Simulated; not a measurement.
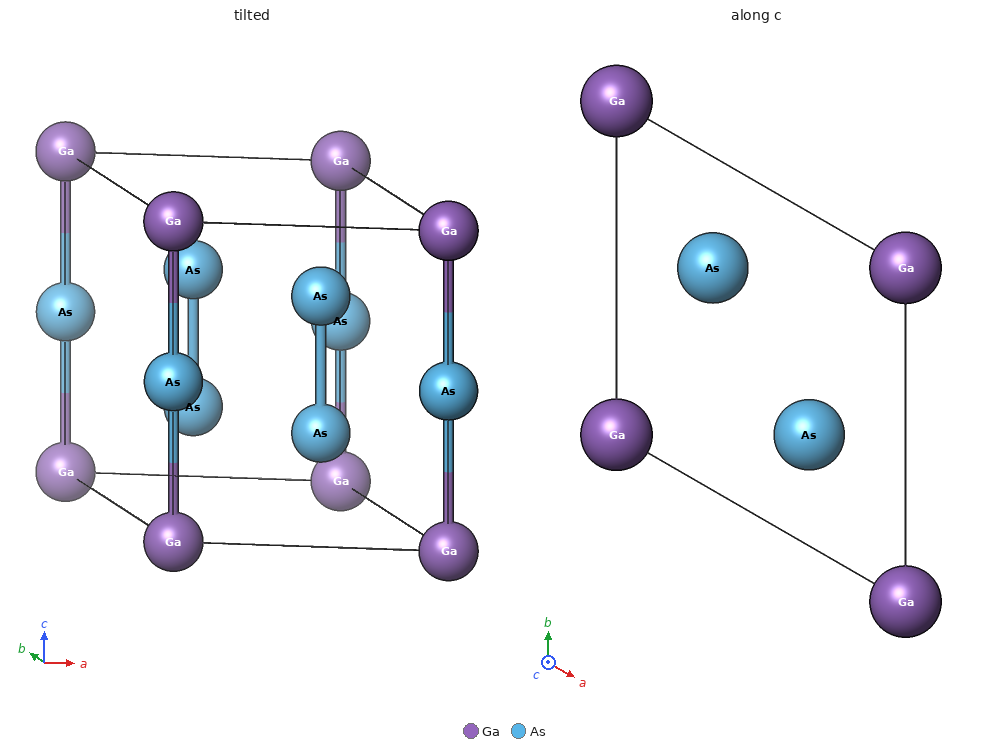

The crystal in a ball-and-stick representation, seen slightly off an axis and along the c axis. The conventional unit cell is drawn as a box. Cell: a = 4.92 Å, b = 4.92 Å, c = 5.92 Å, α = 90.00°, β = 90.00°, γ = 120.00°.

The structure was taken from a random cell made by a generator, so it need not be a real form of the compound. Earlier steps of the study may have refined or changed the cell and positions. A calculation with the program used it as input.

**Caption:**

Its composition is GaAs5. Space group P6/mmm (No. 191), lattice primitive hexagonal. It has 6 atoms to the cell (1 Ga, 5 As). The Ga atoms are each bonded to two As in a linear arrangement at about 3.0 Å. As takes two kinds of site: 4h with one As at about 2.5 Å; 1b with two Ga in a linear arrangement at about 3.0 Å.

All computed values are from DFT PBE, scalar-relativistic, plane waves, PAW. Settings: E_cut = 420 eV, 12×12×6 k-mesh, Gaussian smearing of 0.1 eV, no spin polarisation.

**Classify it as metallic or gapped, with the value.**

No gap: in this calculation bands cross the Fermi level.

**List the Bader charges.**

Ga +0.41 e; As -0.13 to -0.07 e.

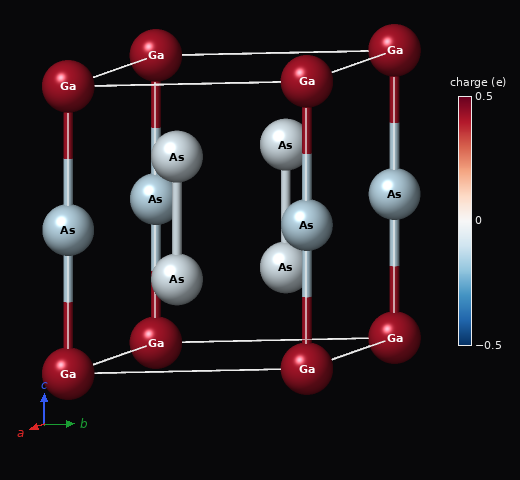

The atoms coloured by those charges. The run's cell of 6 atoms is drawn.

**Is this an equilibrium geometry for the method given?**

Yes. All forces vanish to within 0.01 eV/Å. The pressure is 0.0 GPa, close to zero.
